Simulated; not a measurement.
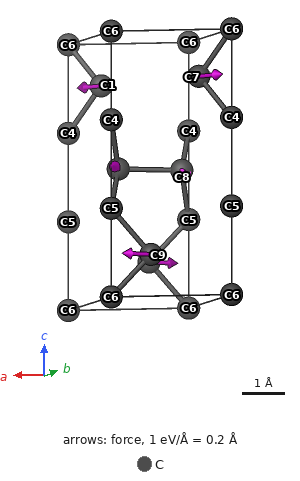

Starting geometry of crystalline C (a generated structure, set up in P6_222) (coarse preliminary run) with the computed forces as purple arrows. A ball-and-stick model of the cell of the calculation, seen from a free direction.

Theory: DFT PBE, scalar-relativistic, plane waves, PAW. Settings: plane-wave cutoff 420 eV; k-point mesh 6 × 6 × 4; occupations gaussian; smearing width 0.1 eV; no spin polarisation; cell and atoms relaxed; force threshold 0.04 eV/Å; at most 70 steps.

> Is this structure relaxed? If not, where do the atoms go?

It isn't relaxed: the largest force vector, on C atoms, is 3.85 eV/Å. The atoms end up moving mostly along the starting forces (cosine between the two patterns 1.00). Over 6 accepted moves (8 points after the start) the energy falls by 279 meV per atom. The largest force component goes from 3.8 to 0.0012 eV/Å. Pressure: 58.63 GPa at the start and 0.01 GPa at the end. The SCF was repeated twice at an unchanged geometry on a basis and grid sized afresh for the cell, which shifted the energy by 11.5 meV per atom at most. The largest moves relative to the cell, 0.095 Å, are those of C atoms. Cell: a = b 2.966 → 3.132 Å (+5.6 %), c 6.508 → 6.926 Å (+6.4 %). Volume +18.7 %. Some distances before and after: C–C 1.567 → 1.725 Å, C–C 1.496 → 1.524 Å. Bond angles that change, for instance: C–C–C 142.3° → 130.4°, C–C–C 87.1° → 81.5°, C–C–C 92.9° → 98.5°. The space group stays P6_222 (No. 180).

The PBE cell relaxation behind this (9 atoms in its input) took 22 s on one thread of Arm Neoverse V2, with a peak memory of 0.31 GiB. Command: `dft run input.yaml --threads 1 --pin off --max-ram 2560MiB --backend cpu --events-out ev --progress --plain --runs-dir out`. The host was shared, and the program was a development build.
